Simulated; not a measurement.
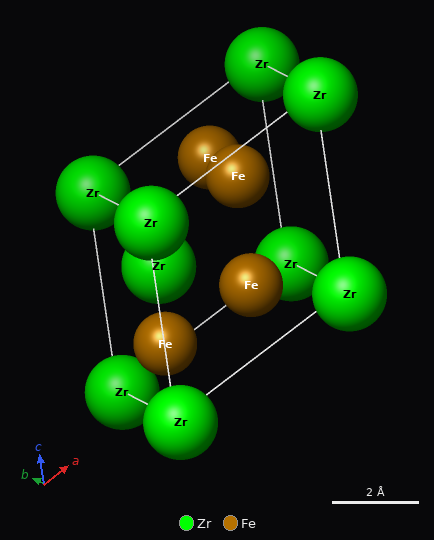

A spheres-only rendering, viewed slightly off an axis. The frame is the cell (the run's own, in a reduced setting); atoms at its boundary are shown with their periodic copies.

```
CELL_PARAMETERS angstrom
-3.53625 -3.53641 -0.00639
3.54696 -3.54713 -0.00087
0.00812 -3.53814 3.55607
ATOMIC_POSITIONS crystal
Zr 0.02261 0.99139 0.96716
Zr 0.23610 0.71618 0.50286
Fe 0.10140 0.33575 0.25973
Fe 0.64363 0.89602 0.75933
Fe 0.61691 0.38127 0.21399
Fe 0.62994 0.38181 0.75202
```

Run with DFT, PAW plane waves, r2SCAN, spin-orbit and these settings: a plane-wave cutoff of 500 eV, k-points about 0.31 Å⁻¹ apart, Fermi-Dirac smearing of 0.018 eV, spinor wavefunctions. The state is ferrimagnetic.

Give the Bader charge of each element.

Zr +1.30 e; Fe -0.65 e.

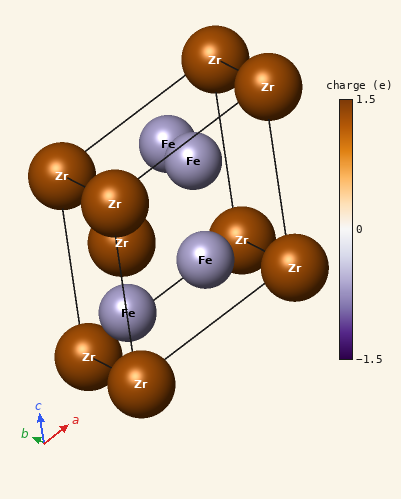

The atoms coloured by those charges.

The geometry is that of a known structure type with the cell strained and the atoms shaken on purpose, without relaxation. The program was used for an electronic-structure calculation on it.

At this level of theory the cell isn't at rest (force components up to 2.3 eV/Å), so its distances can differ from those at equilibrium, the more so the softer the solid, and its magnetic state may change on relaxation.

Cost: the run behind this (6 atoms in its input) took 2.7 min of wall time on 4 threads (processor not recorded). The program was a development build.
